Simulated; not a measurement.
Input of the run:

```
crystal:
  lattice:
    - [0.0, 3.3407209326, 3.3407209326]
    - [3.3407209326, 0.0, 3.3407209326]
    - [3.3407209326, 3.3407209326, 0.0]
  atoms:
    - { symbol: Tl, position: [0.0, 0.0, 0.0] }
    - { symbol: Br, position: [0.5, 0.5, 0.5] }
kpoints:
  mp_grid: { grid: [4, 4, 4] }
hamiltonian:
  xc: pbesol
scf:
  occupations: { method: fixed }
  n_extra_bands: 4
output:
  forces: true
  stress: true
  eigenvalues: true
  write_density: true
  write_potential: true
  elf: true
  volumetric_format: npy
```

Launched with:
```bash
dft run input.yaml --threads 4 --pin off --max-ram 3686MiB --backend cpu --events-out ev --progress --plain --runs-dir out
```

What will the density of states look like?

There is a gap; over the k points computed it is 2.04 eV (direct among those points). The upper group of valence states starts about 3.0 eV under the valence-band top, with a gap beneath it; it holds about 6 electrons a cell.

Spin-orbit coupling is left out, which matters for Tl.

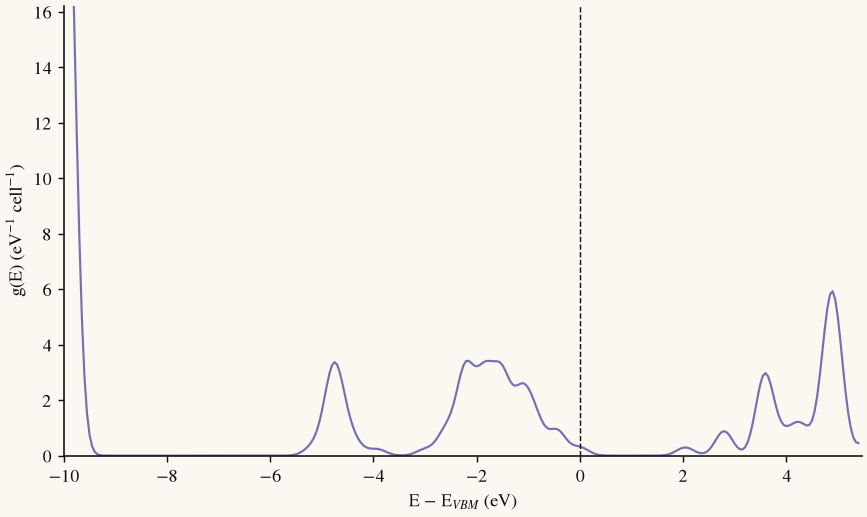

Density of states. Energies are counted from the top of the valence band. The curve is built from the levels of the k mesh with Gaussians 0.4 eV wide, which also blur the band edges.

The PBEsol single point behind this (2 atoms in its input) took 0.95 s of wall time on 4 threads of Arm Neoverse N1, with a peak memory of 0.31 GiB. The host was shared, so the time is rough. The program was a development build.
